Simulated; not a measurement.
# What a change does: single-point calculation on Ta2Si

System: Ta2Si (Imm2, 3 atoms in the cell).
Method of the first run: DFT PBEsol, scalar-relativistic, plane waves, PAW, no spin polarisation.

The structure was built on a prototype by a generator; it need not be a known phase. Text and figures count atoms from 1; the logs count them from 0 in places.

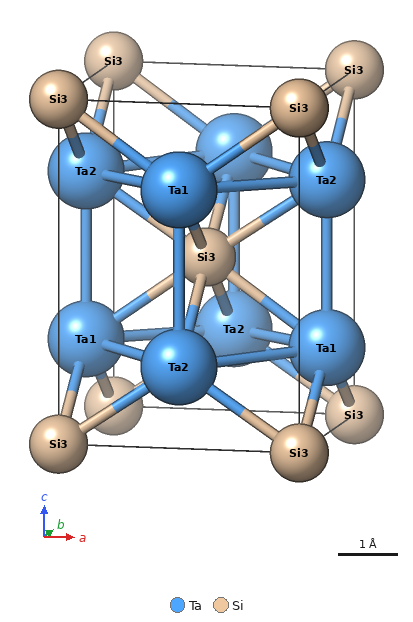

Fig. 1: The structure (ball-and-stick view of the cell 2 times as large as that of the calculation, set on its symmetry axes, seen slightly off an axis; atoms are numbered from 1 in the order of the input). Near neighbours in the crystal (not all of them lie inside the picture): Ta has 4 Si at 2.55 to 2.64 Å and 6 Ta at 2.91 to 3.07 Å; Si has 8 Ta at 2.55 to 2.64 Å.

**Input file, the first run**
```yaml
crystal:
  lattice:
    - [0.0, 2.994543887, 2.994543887]
    - [2.994543887, 0.0, 2.994543887]
    - [2.994543887, 2.994543887, 0.0]
  atoms:
    - { symbol: Ta, position: [0.25, 0.25, 0.25] }
    - { symbol: Ta, position: [0.7633576269, 0.7633576269, 0.7366423731] }
    - { symbol: Si, position: [0.0, 0.0, 0.0] }
basis:
  ecutwfc: 420
  ecutrho_ratio: 4
kpoints:
  mp_grid: { grid: [10, 10, 10] }
hamiltonian:
  xc: pbesol
scf:
  occupations: { method: gaussian, width: 0.05 }
output:
  forces: true
  stress: true
  eigenvalues: true
```

Hardware: 4 threads of an Arm (aarch64) CPU, shared host.

**Output, shortened to warnings, some set-up lines, iterations and results (the first run)**
```
Basis set: ecut = 420 eV, 1067 PW (Γ), exchange–correlation on 60×60×60 points (8 copies of the dense FFT grid, shifted against one another)
Symmetry: 4 space group operations
k-points: 171 of 1000 (time reversal used)
Initial density: superposition of atomic densities (neutral atoms: chi_scale 0, normalization atom), corrected by the library's trained network
[...]
SCF iter   1: F=—  HF=-20234.247601 eV  |F-HF|=—  |Δ(HF+E_count)|=         —  Δρ=4.88e-3  dr2=1.54e-2  ethr=1.77e-3  ⟨swp⟩=6.0  Hψ=16304  notcnv=0
SCF iter   2: F=—  HF=-20234.244821 eV  |F-HF|=—  |Δ(HF+E_count)|=   2.78e-3  Δρ=2.82e-3  dr2=4.98e-3  ethr=5.12e-5  ⟨swp⟩=1.5  Hψ=4723  notcnv=0
SCF iter   3: F=—  HF=-20234.243536 eV  |F-HF|=—  |Δ(HF+E_count)|=   1.29e-3  Δρ=3.71e-4  dr2=1.05e-4  ethr=1.66e-5  ⟨swp⟩=2.0  Hψ=4391  notcnv=0
SCF iter   4: F=—  HF=-20234.243520 eV  |F-HF|=—  |Δ(HF+E_count)|=   1.66e-5  Δρ=1.21e-4  dr2=1.43e-5  ethr=3.49e-7  ⟨swp⟩=2.1  Hψ=4132  notcnv=0
SCF iter   5: F=—  HF=-20234.243511 eV  |F-HF|=—  |Δ(HF+E_count)|=   8.52e-6  Δρ=2.19e-5  dr2=4.32e-7  ethr=4.77e-8  ⟨swp⟩=2.0  Hψ=4099  notcnv=0
SCF iter   6: F=-20234.243511 eV  HF=-20234.243511 eV  |F-HF|=1.60e-9  |Δ(HF+E_count)|=   1.12e-7  Δρ=3.79e-6  dr2=5.78e-9  ethr=3.33e-10  ⟨swp⟩=6.5  Hψ=13616  notcnv=0
SCF 1 converged in 6 iterations: F = -20234.243511 eV  dr2 = 5.78e-9
SCF converged after 6 iterations
Free energy (F): -20234.243511 eV
Harris-Foulkes:  -20234.243511 eV  (|F-HF|=1.60e-9)
Internal energy: -20234.241190 eV  (E = F + TS)
E sigma→0 (E₀):  -20234.242351 eV
Entropy (-TS):   -0.002321 eV (-0.774 meV/atom)
Fermi energy:    15.399194 eV
--- Per-component energies (eV) ---
  E_band       = -275.014494
  E_kinetic    = 776.089145
  E_local      = -1465.432417  (includes V_loc(G=0)·N_el)
  E_nonlocal   = 61.549074
  E_hartree    = 520.951246
  E_xc         = -489.752635
  E_vxc        = -455.864888  (∫ρ·V_xc dr)
  E_paw        = -17044.436887  (= ΣΔE_a)
  E_vpaw       = -233.256339  (= ΣTr[D̂ρ^β])
  E_aug_tail   = 0.000272  (compensation charges beyond the density's cutoff)
  E_ewald      = -2593.667842
  E_core_change = 0.458854  (= ΣΔE_core)
  E_smearing   = -0.002321  (= −TS)
  E_closure    = 0.000000  (closes the sum)
  Σ components = -20234.243511   (vs F -20234.243511, Δ=0.00e0)
--- Forces (eV/Å), atoms counted from 1 ---
  atom   1  Ta    -0.00000000    -0.00000000     0.14243264
  atom   2  Ta     0.00000000    -0.00000000    -0.66007697
  atom   3  Si     0.00000000     0.00000000     0.51765804
  max |Σ_I F_I| component: 1.37e-5 eV/Å
--- Stress (GPa, compression-positive) ---
        0.330095       1.639191       0.000000
        1.639191       0.330095       0.000000
        0.000000       0.000000       0.501846
  P = ⅓ Tr σ = 0.3873 GPa (3.873 kbar)
```

The second run used a changed input.

**The two runs side by side**

```tsv
quantity	the first run	the second run
outcome	converged	converged
free energy per atom (eV)	−6744.7478	−6744.7565
energy per atom, smearing taken to zero (eV)	−6744.7475	−6744.7560
gap on the mesh (eV)	0.00	0.00
pressure (GPa)	0.39	0.12
largest force (eV/Å)	0.660	0.000
SCF iterations	6	6
irreducible k-points	171	47
plane waves at Γ	1067	1067
wall time (shared host)	6.3 s	1.5 s
```

Which change of the input explains these differences?

The change (lines with − go, lines with + come):
```diff
-    - { symbol: Ta, position: [0.7633576269, 0.7633576269, 0.7366423731] }
+    - { symbol: Ta, position: [0.75, 0.75, 0.75] }
```

With the same functional and potentials, the second run lies 8.6 meV per atom lower. The pressure goes from 0.39 to 0.12 GPa. The largest force goes from 0.660 to 0.000 eV/Å. The number of SCF iterations is the same. The irreducible k-points go from 171 to 47.

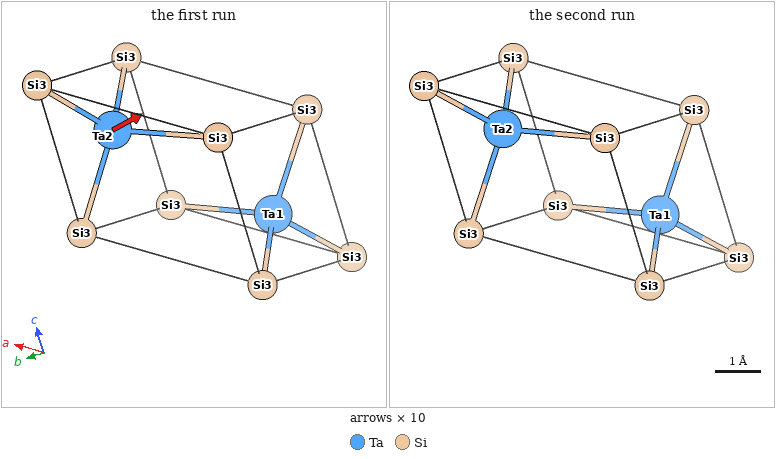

Fig. 2: The two input geometries at one scale (ball-and-stick view of the cell of the calculation, seen at an oblique angle). The red arrows on the first give the shifts of the atoms relative to the cell, magnified 10 times. The atom that moves furthest is Ta2 (0.080 Å). Si stays in place. The cell doesn't change. Among the contacts that change: Ta1–Ta2 2.915 → 2.995 Å, Ta2–Si3 2.640 → 2.593 Å.

**Output, shortened to warnings, some set-up lines, iterations and results (the second run)**
```
Basis set: ecut = 420 eV, 1067 PW (Γ), exchange–correlation on 60×60×60 points (8 copies of the dense FFT grid, shifted against one another)
Symmetry: 48 space group operations
k-points: 47 of 1000
Initial density: superposition of atomic densities (neutral atoms: chi_scale 0, normalization atom), corrected by the library's trained network
[...]
SCF iter   1: F=—  HF=-20234.273193 eV  |F-HF|=—  |Δ(HF+E_count)|=         —  Δρ=4.79e-3  dr2=1.44e-2  ethr=1.77e-3  ⟨swp⟩=5.9  Hψ=4454  notcnv=0
SCF iter   2: F=—  HF=-20234.270623 eV  |F-HF|=—  |Δ(HF+E_count)|=   2.57e-3  Δρ=2.78e-3  dr2=4.70e-3  ethr=4.81e-5  ⟨swp⟩=1.5  Hψ=1302  notcnv=0
SCF iter   3: F=—  HF=-20234.269427 eV  |F-HF|=—  |Δ(HF+E_count)|=   1.20e-3  Δρ=3.67e-4  dr2=1.05e-4  ethr=1.57e-5  ⟨swp⟩=2.0  Hψ=1195  notcnv=0
SCF iter   4: F=—  HF=-20234.269409 eV  |F-HF|=—  |Δ(HF+E_count)|=   1.82e-5  Δρ=1.22e-4  dr2=1.46e-5  ethr=3.52e-7  ⟨swp⟩=2.3  Hψ=1152  notcnv=0
SCF iter   5: F=—  HF=-20234.269401 eV  |F-HF|=—  |Δ(HF+E_count)|=   7.94e-6  Δρ=2.04e-5  dr2=3.06e-7  ethr=4.85e-8  ⟨swp⟩=2.0  Hψ=1130  notcnv=0  defer=1
SCF iter   6: F=-20234.269401 eV  HF=-20234.269401 eV  |F-HF|=2.00e-10  |Δ(HF+E_count)|=   7.09e-8  Δρ=3.13e-6  dr2=2.96e-9  ethr=3.33e-10  ⟨swp⟩=6.6  Hψ=3738  notcnv=0
SCF 1 converged in 6 iterations: F = -20234.269401 eV  dr2 = 2.96e-9
SCF converged after 6 iterations
Free energy (F): -20234.269401 eV
Harris-Foulkes:  -20234.269401 eV  (|F-HF|=2.00e-10)
Internal energy: -20234.266530 eV  (E = F + TS)
E sigma→0 (E₀):  -20234.267965 eV
Entropy (-TS):   -0.002872 eV (-0.957 meV/atom)
Fermi energy:    15.395782 eV
--- Per-component energies (eV) ---
  E_band       = -275.081215
  E_kinetic    = 775.941368
  E_local      = -1463.650052  (includes V_loc(G=0)·N_el)
  E_nonlocal   = 61.470902
  E_hartree    = 520.095965
  E_xc         = -489.717641
  E_vxc        = -455.820968  (∫ρ·V_xc dr)
  E_paw        = -17044.403109  (= ΣΔE_a)
  E_vpaw       = -233.213241  (= ΣTr[D̂ρ^β])
  E_aug_tail   = 0.000269  (compensation charges beyond the density's cutoff)
  E_ewald      = -2594.463087
  E_core_change = 0.458854  (= ΣΔE_core)
  E_smearing   = -0.002872  (= −TS)
  E_closure    = -0.000000  (closes the sum)
  Σ components = -20234.269401   (vs F -20234.269401, Δ=0.00e0)
--- Forces (eV/Å), atoms counted from 1 ---
  atom   1  Ta    -0.00000000    -0.00000000    -0.00000000
  atom   2  Ta    -0.00000000    -0.00000000     0.00000000
  atom   3  Si    -0.00000000     0.00000000     0.00000000
  max |Σ_I F_I| component: 2.31e-17 eV/Å
--- Stress (GPa, compression-positive) ---
        0.120982       0.000000       0.000000
        0.000000       0.120982       0.000000
        0.000000       0.000000       0.120982
  P = ⅓ Tr σ = 0.1210 GPa (1.210 kbar)
```

For both runs: Spin–orbit coupling is left out, which matters for Ta.
